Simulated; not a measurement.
Ga$_{16}$BiAs$_{15}$

The calculation's input:

```
crystal:
  lattice:
    - [11.402079, 0.0, 0.0]
    - [0.0, 11.402079, 0.0]
    - [0.0, 0.0, 11.402079]
  atoms:
    - { symbol: Ga, position: [0.0, 0.0, 0.0] }
    - { symbol: Ga, position: [0.0, 0.0, 0.5] }
    - { symbol: Ga, position: [0.0, 0.5, 0.0] }
    - { symbol: Ga, position: [0.0, 0.5, 0.5] }
    - { symbol: Ga, position: [0.5, 0.0, 0.0] }
    - { symbol: Ga, position: [0.5, 0.0, 0.5] }
    - { symbol: Ga, position: [0.5, 0.5, 0.0] }
    - { symbol: Ga, position: [0.5, 0.5, 0.5] }
    - { symbol: Ga, position: [0.0, 0.25, 0.25] }
    - { symbol: Ga, position: [0.0, 0.25, 0.75] }
    - { symbol: Ga, position: [0.0, 0.75, 0.25] }
    - { symbol: Ga, position: [0.0, 0.75, 0.75] }
    - { symbol: Ga, position: [0.5, 0.25, 0.25] }
    - { symbol: Ga, position: [0.5, 0.25, 0.75] }
    - { symbol: Ga, position: [0.5, 0.75, 0.25] }
    - { symbol: Ga, position: [0.5, 0.75, 0.75] }
    - { symbol: Ga, position: [0.25, 0.0, 0.25] }
    - { symbol: Ga, position: [0.25, 0.0, 0.75] }
    - { symbol: Ga, position: [0.25, 0.5, 0.25] }
    - { symbol: Ga, position: [0.25, 0.5, 0.75] }
    - { symbol: Ga, position: [0.75, 0.0, 0.25] }
    - { symbol: Ga, position: [0.75, 0.0, 0.75] }
    - { symbol: Ga, position: [0.75, 0.5, 0.25] }
    - { symbol: Ga, position: [0.75, 0.5, 0.75] }
    - { symbol: Ga, position: [0.25, 0.25, 0.0] }
    - { symbol: Ga, position: [0.25, 0.25, 0.5] }
    - { symbol: Ga, position: [0.25, 0.75, 0.0] }
    - { symbol: Ga, position: [0.25, 0.75, 0.5] }
    - { symbol: Ga, position: [0.75, 0.25, 0.0] }
    - { symbol: Ga, position: [0.75, 0.25, 0.5] }
    - { symbol: Ga, position: [0.75, 0.75, 0.0] }
    - { symbol: Ga, position: [0.75, 0.75, 0.5] }
    - { symbol: As, position: [0.125, 0.125, 0.125] }
    - { symbol: As, position: [0.125, 0.125, 0.625] }
    - { symbol: As, position: [0.125, 0.625, 0.125] }
    - { symbol: As, position: [0.125, 0.625, 0.625] }
    - { symbol: As, position: [0.625, 0.125, 0.125] }
    - { symbol: As, position: [0.625, 0.125, 0.625] }
    - { symbol: As, position: [0.625, 0.625, 0.125] }
    - { symbol: As, position: [0.625, 0.625, 0.625] }
    - { symbol: As, position: [0.125, 0.375, 0.375] }
    - { symbol: As, position: [0.125, 0.375, 0.875] }
    - { symbol: As, position: [0.125, 0.875, 0.375] }
    - { symbol: As, position: [0.125, 0.875, 0.875] }
    - { symbol: As, position: [0.625, 0.375, 0.375] }
    - { symbol: As, position: [0.625, 0.375, 0.875] }
    - { symbol: As, position: [0.625, 0.875, 0.375] }
    - { symbol: As, position: [0.625, 0.875, 0.875] }
    - { symbol: As, position: [0.375, 0.125, 0.375] }
    - { symbol: As, position: [0.375, 0.125, 0.875] }
    - { symbol: As, position: [0.375, 0.625, 0.375] }
    - { symbol: As, position: [0.375, 0.625, 0.875] }
    - { symbol: As, position: [0.875, 0.125, 0.375] }
    - { symbol: As, position: [0.875, 0.125, 0.875] }
    - { symbol: Bi, position: [0.875, 0.625, 0.375] }
    - { symbol: As, position: [0.875, 0.625, 0.875] }
    - { symbol: As, position: [0.375, 0.375, 0.125] }
    - { symbol: As, position: [0.375, 0.375, 0.625] }
    - { symbol: As, position: [0.375, 0.875, 0.125] }
    - { symbol: As, position: [0.375, 0.875, 0.625] }
    - { symbol: As, position: [0.875, 0.375, 0.125] }
    - { symbol: As, position: [0.875, 0.375, 0.625] }
    - { symbol: Bi, position: [0.875, 0.875, 0.125] }
    - { symbol: As, position: [0.875, 0.875, 0.625] }
scf:
  occupations: { method: gaussian, width: 0.05 }
output:
  forces: true
  stress: true
  eigenvalues: true
  write_density: true
  write_potential: true
  elf: true
  volumetric_format: npy
hamiltonian:
  xc: pbesol
kpoints:
  mp_grid: { grid: [2, 2, 2] }
relax:
  f_tol: 0.003
  cell: { stress_tol: 0.02 }
```

Run with:

```sh
dft run input.yaml --threads 8 --pin off --max-ram 16384MiB --backend cpu --events-out ev --progress --plain --runs-dir out
```

The fields are those of the relaxed geometry.

Space group Cmm2.

Level of theory: DFT PBEsol, scalar-relativistic, plane waves, PAW.

The density is the valence pseudo-density of a PAW calculation; it isn't the true density close to the nuclei.

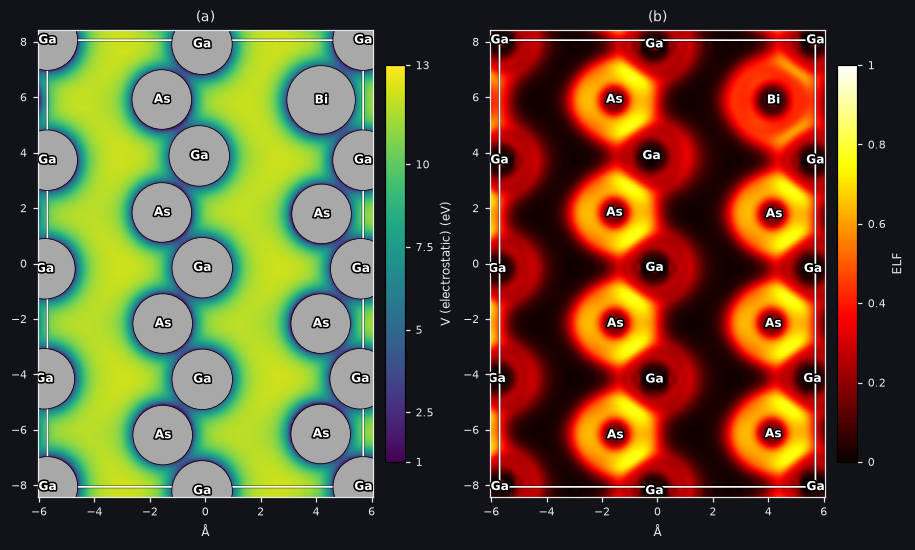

Figure 1. (a) electrostatic potential energy of an electron; (b) electron localisation function on the (101) plane of the calculation cell. Grey discs cover the atomic cores in the potential map.

Q: What do the fields say about this system?

A: The section cuts through Ga, As and Bi sites.

Ga–Bi (2.63 Å): the ELF peaks at about 0.60 between the atoms.

The features right at Ga lie inside the PAW spheres, where the map follows smoothed inner orbitals and isn't to be read closely.
Outside the cores the potential energy rises away from the atoms and is highest about 2.4 Å from the nearest atoms; its zero is arbitrary.

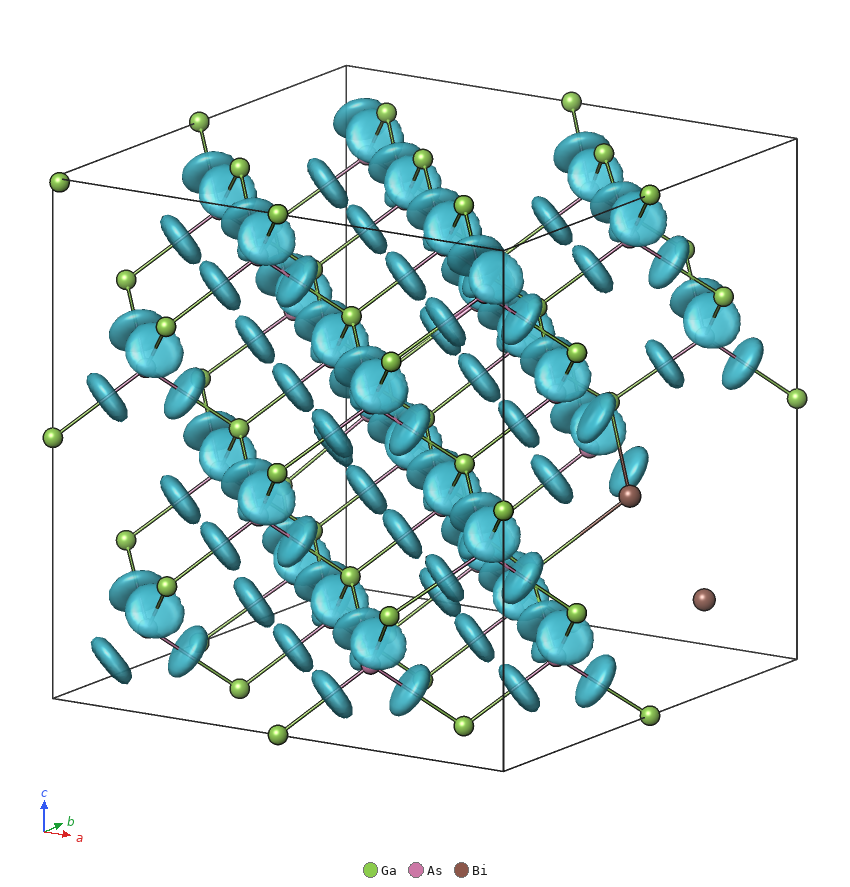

Figure 2. Isosurface of the ELF at 0.7 (cyan), seen at an oblique angle. Core shells and regions of very low density are left out. Sticks mark near contacts.

Q: Describe the localisation domains.

A: The ELF exceeds this value in 120 regions between bonded As–Ga atoms (shared pairs), counted in one cell of 64 atoms. Regions shared between cells count once. Along the contacts the grid gives the following. Ga–As (2.42 Å): the ELF peaks at about 0.75 between the atoms; a shared electron pair.

Cost: the PBEsol cell relaxation behind this (64 atoms in its input) took 12 min of wall time on 8 threads of Arm Neoverse V2, with a peak memory of 12 GiB. The host was shared with other jobs. The program was a development build.
